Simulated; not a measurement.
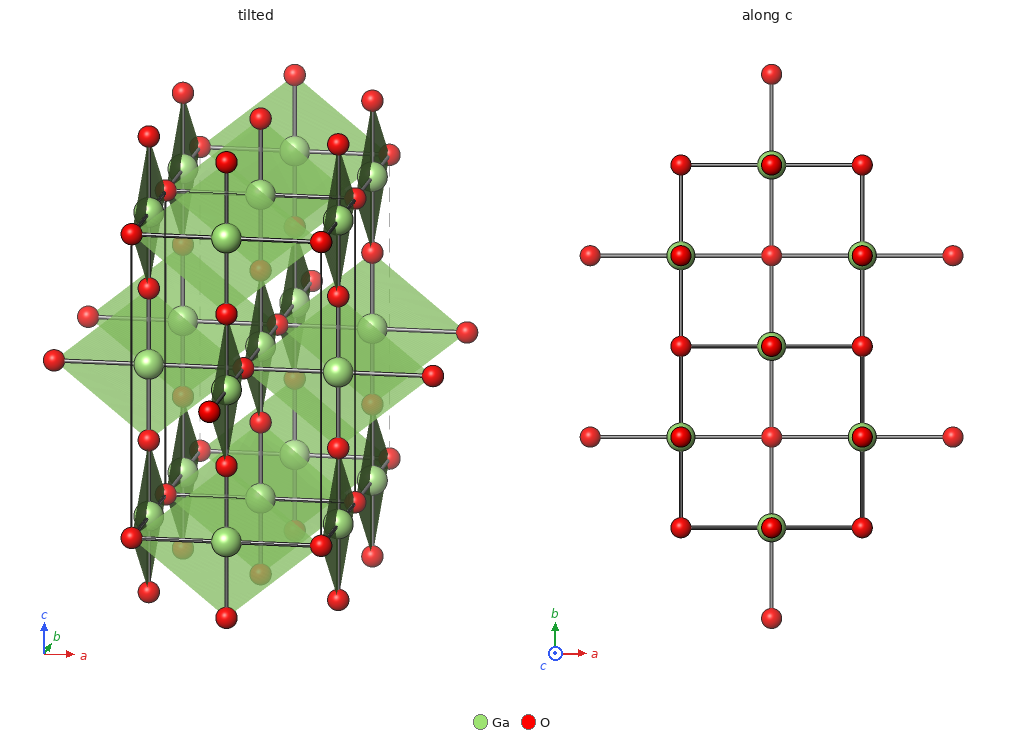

A polyhedral rendering, viewed slightly off an axis and along the c axis. One conventional unit cell is drawn solid; the view covers 1×2×1 cells. Some atoms of the next cells are drawn as well.

Ga2O3, space group I4/mmm (No. 139), a = 4.34 Å, b = 4.34 Å, c = 7.03 Å, α = 90.00°, β = 90.00°, γ = 90.00°.

All computed values are from DFT PBE, scalar-relativistic, plane waves, PAW. Settings: a 420 eV plane-wave basis, k-points about 0.17 Å⁻¹ apart, Gaussian smearing of 0.1 eV, no spin polarisation.

### Does it come out as a metal, or with a gap?

No gap: in this calculation bands cross the Fermi level.

### Give the pressure and its sign.

The computed pressure is 0.0 GPa, close to zero.

Provenance: a random cell made by a generator, so it need not be a real form of the compound. Earlier steps of the study may have refined or changed the cell and positions. The program was used for an electronic-structure calculation on it.

The PBE single point behind this (5 atoms in its input) needed 2.5 min of wall time on one thread of Intel Xeon Platinum 8259CL (Skylake/Cascade Lake), with a peak memory of 0.7 GiB. The host was shared, and the program was a development build.
